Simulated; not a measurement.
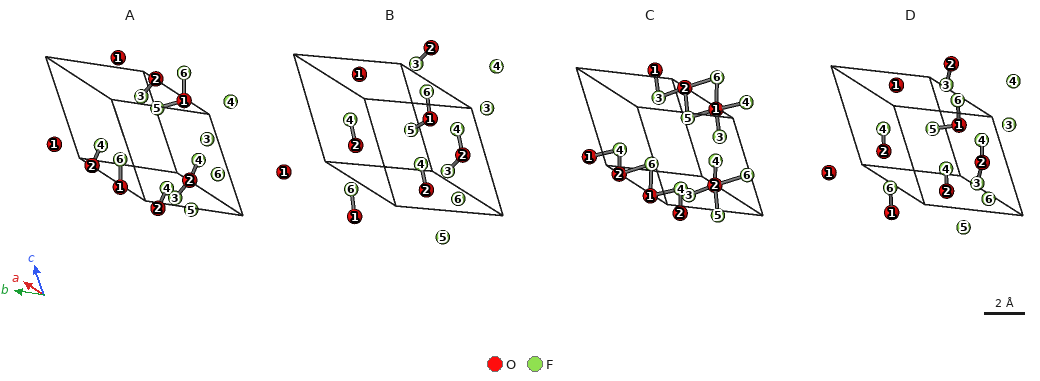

4 geometries from one relaxation of crystalline OF₂ (built on the SiS2-72 type type), in shuffled order. The picture is a ball-and-stick view of the cell of the calculation, reduced to other axes, seen from a free direction. Lengths and directions refer to the drawn axes.

Case: shaken.

Computed with an electronic-structure code, DFT, PBEsol, plane waves, PAW. (plane-wave cutoff 420 eV; k-point mesh 6 × 6 × 6; occupations fermi dirac; smearing width 0.05 eV; no spin polarisation; cell and atoms relaxed; force threshold 0.01 eV/Å; at most 120 steps)

Question: Order the frames from highest to lowest energy.

Answer: C, A, D, B. They are steps 0, 12, 22, 91, at +586 meV per atom, +82.6 meV per atom, +19.0 meV per atom relative to the last. The atom that moves furthest relative to the cell is F6 (2.16 Å along [−1 3 −2]). By element the largest moves are F 2.16 Å, O 1.62 Å. Cell: a 4.967 → 5.726 Å (+15.3 %), b 5.064 → 5.594 Å (+10.5 %), c 5.227 → 5.699 Å (+9.0 %), α 65.1° → 67.8°, β 62.1° → 60.8°, γ 62.3° → 60.5°. Volume +37.4 %. Among the contacts that change: O2–F5 1.773 → 4.495 Å, O1–F4 1.739 → 4.455 Å, O1–F3 1.754 → 3.033 Å, O2–F6 1.824 → 3.043 Å. The space group stays P1 (No. 1). Over 71 accepted moves (91 points after the start) the energy falls by 586 meV per atom. The largest force component goes from 1.5 to 0.0064 eV/Å. The pressure goes from 2.10 to 0.01 GPa. The line search rejected the trial steps at points 9, 26, 28, 30, 49, 75, 77, 79 and more of the run, counted from 0. The SCF was repeated 10 times at an unchanged geometry on a basis and grid sized afresh for the cell, which shifted the energy by 12.9 meV per atom at most.

Limits of the set-up: without a dispersion correction the spacing of layers or molecules that only dispersion holds together is unreliable.

Run time: the PBEsol relaxation behind this (6 atoms in its input) took 9.4 min (wall time) on 2 threads of Intel Xeon 6975P-C (Granite Rapids), with a peak memory of 0.67 GiB. Command: `dft run input.yaml --threads 2 --pin off --max-ram 2211MiB --backend cpu --events-out ev --progress --plain --runs-dir out`. The host was shared, and the program was a development build.
